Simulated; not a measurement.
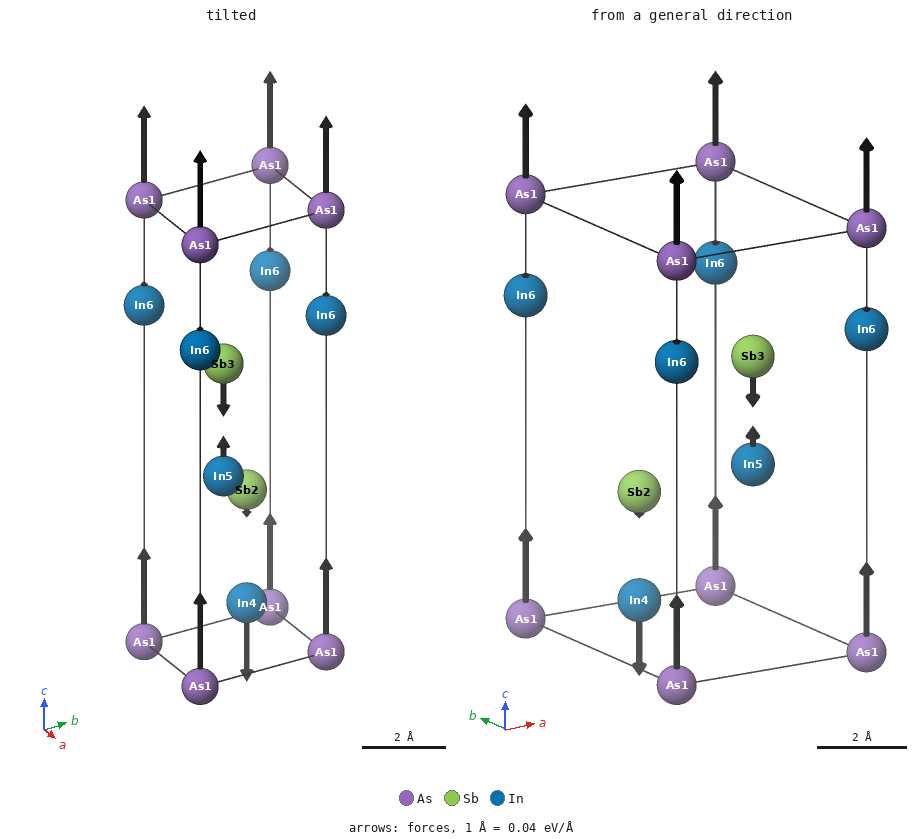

The crystal in a spheres-only representation, seen slightly off an axis and from a general direction. The edges of the simulation cell are marked. The arrows are the computed forces on the atoms.

System: In3Sb2As. Theory: DFT, PBE with spin-orbit coupling, plane waves, PAW. Numerical settings: E_cut = 420 eV, a 6×6×2 sampling of the Brillouin zone, Fermi-Dirac smearing of 0.02 eV, no moments seeded, so the run stays non-magnetic, spinor wavefunctions.

Is the structure at a minimum of the energy?

No. The atoms still feel forces of up to about 0.078 eV/Å, above a usual threshold of 0.01 to 0.03 eV/Å.

Identify the atom with the maximum force.

As1, about 0.078 eV/Å.

Provenance: a structure type filled with these elements by a generator (whether the compound takes this form wasn't checked). Earlier steps of the study, as a rule a relaxation of our own, may have changed the cell and positions, so they can lie some per cent off the listed ones. It was run through an electronic-structure code as a DFT input.

Run time: the run behind this (6 atoms in its input) took 65 s of wall time on 4 threads of AMD EPYC 7R43 (Zen 3), with a peak memory of 2 GiB. Command: `dft run input.yaml --threads 4 --pin off --max-ram 6451MiB --backend cpu --events-out ev --progress --plain --runs-dir out`. The host was shared with other jobs. The program was a development build.
